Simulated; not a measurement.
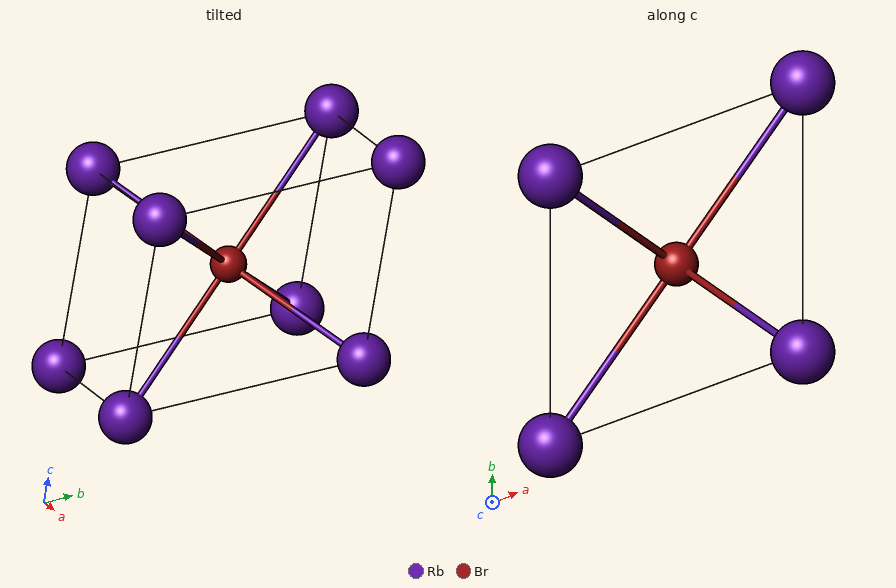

Crystal structure, ball-and-stick style, seen slightly off an axis and along the c axis. The parallelepiped is the simulation cell.

Input file:
```yaml
crystal:
  lattice:
    - [0.0519123884, 3.4608258933, 3.4608258933]
    - [3.4608258933, 0.0519123884, 3.4608258933]
    - [3.5127382817, 3.5127382817, 0.0]
  atoms:
    - { symbol: Rb, position: [0.0, 0.0, 0.0] }
    - { symbol: Br, position: [0.5, 0.5, 0.5] }
kpoints:
  mp_grid: { grid: [6, 6, 6] }
  band_path:
    path:
      - [0.0, 0.0, 0.0]
      - [0.5, 0.0, 0.5]
      - [0.625, 0.25, 0.625]
      - [0.375, 0.375, 0.75]
      - [0.5, 0.5, 0.5]
      - [0.5, 0.25, 0.75]
    npoints: 1
hamiltonian:
  xc: r2scan
scf:
  occupations: { method: fixed }
  n_extra_bands: 4
output:
  forces: true
  stress: true
  eigenvalues: true
  write_density: true
  write_potential: true
  elf: true
  volumetric_format: npy
```
Run as:
```sh
dft run input.yaml --threads 2 --pin off --max-ram 2211MiB --backend cpu --events-out ev --progress --plain --runs-dir out
```

The calculation used DFT, r2SCAN, plane waves, PAW, with 500 eV cutoff, a 6×6×6 sampling of the Brillouin zone, no spin polarisation.

Is the electronic structure metallic or gapped?

An insulator at this level, with a gap of 4.87 eV, direct.

What pressure does the calculation give for this cell?

The computed pressure is 0.0 GPa, close to zero.

The structure was taken from a structure type filled with these elements by a generator (whether the compound takes this form wasn't checked). The cell was then strained or its atoms displaced on purpose. It went into a calculation with the program.

Timing: the r2SCAN single point behind this (2 atoms in its input) took 9.9 s of wall time on 2 threads (processor not recorded). The program was a development build.
